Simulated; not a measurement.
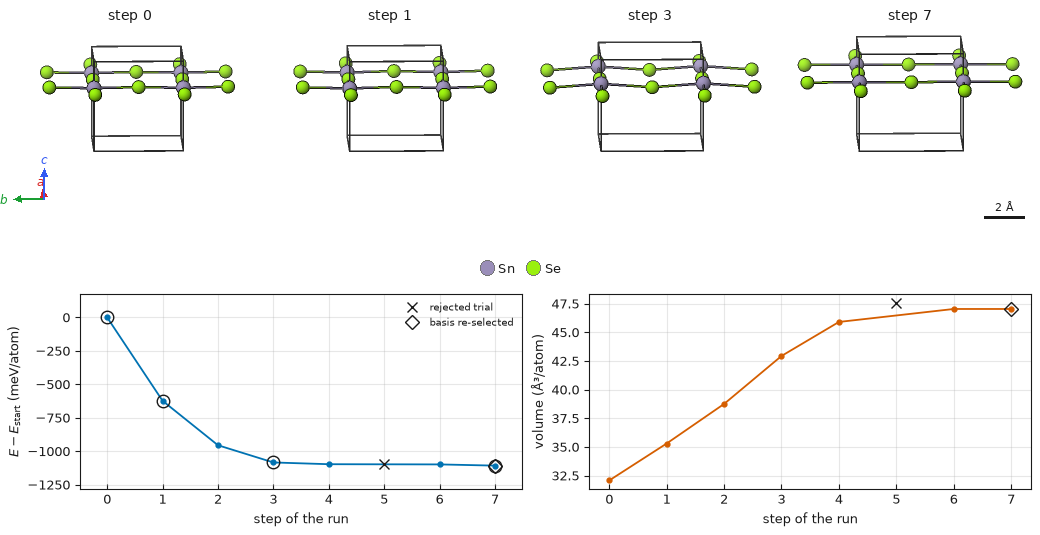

Frames of a relaxation of solid SnSe2 (a generated structure, set up in P4mm) (coarse preliminary run), marked on the history of the run. Style: ball-and-stick. Shown: the cell of the calculation, from a free direction.

Method: DFT PBE, scalar-relativistic, plane waves, PAW. (plane-wave cutoff 420 eV; k-point mesh 4 × 4 × 4; occupations gaussian; smearing width 0.1 eV; no spin polarisation; cell and atoms relaxed; force threshold 0.04 eV/Å; at most 70 steps)

Question: What happens along the run?

Answer: After 5 accepted moves (7 points after the start) the energy has fallen by 1107 meV per atom. The largest force component goes from 0.39 to 0.0056 eV/Å. Pressure: 28.28 GPa at the start and 0.31 GPa at the end. The line search rejected the trial step at point 5 of the run, counted from 0. At 1 point the geometry stayed and the basis and grid were re-selected for the new cell (energy shift of 9.1 meV per atom at most each time). The largest move relative to the cell is that of the Sn atom, 0.041 Å along +c. By element the largest moves are Sn 0.041 Å, Se 0.020 Å. The volume changes by +46.6 %, with a = b 4.558 → 5.303 Å (+16.3 %), c 4.632 → 5.019 Å (+8.4 %). Near-neighbour distances that change, for instance: Se–Se 3.223 → 3.750 Å, Se–Sn 2.280 → 2.651 Å. The space group, which depends on the tolerance, stays P4mm (No. 99). Energy changes below include the shifts from bases selected anew. From step 0 to 1: volume +10.0 %, energy −623 meV per atom. From step 1 to 3: the Sn atom moves most (0.17 Å), volume +21.6 %, energy −460 meV per atom. From step 3 to 7: the Sn atom moves most (0.13 Å), volume +9.6 %, energy −23.7 meV per atom.

| step | E − E(0), meV/atom | largest force component, eV/Å | pressure, GPa | volume, Å³/atom | note |
| --- | --- | --- | --- | --- | --- |
| 0 | 0.00 | 0.3870 | 28.28 | 32.081 |  |
| 1 | -622.82 | 0.2931 | 14.67 | 35.304 |  |
| 2 | -954.74 | 0.1724 | 6.91 | 38.756 |  |
| 3 | -1083.26 | 0.0179 | 1.59 | 42.941 |  |
| 4 | -1096.35 | 0.0471 | 0.09 | 45.910 |  |
| 5 | -1092.24 | 0.1405 | -0.52 | 47.595 | rejected |
| 6 | -1097.87 | 0.0055 | 0.00 | 47.042 |  |
| 7 | -1106.93 | 0.0056 | 0.31 | 47.042 | same geometry, new basis |

Limits of the set-up: without a dispersion correction the spacing of layers or molecules that only dispersion holds together is unreliable.

Run time: a run of the PBE cell relaxation behind this (3 atoms in its input) took 41 s (wall time) on one thread of Arm Neoverse V2, with a peak memory of 0.37 GiB. Command: `dft run input.yaml --threads 1 --pin off --max-ram 2560MiB --backend cpu --events-out ev --progress --plain --runs-dir out`. The host was shared, so the time is rough. The program was a development build.
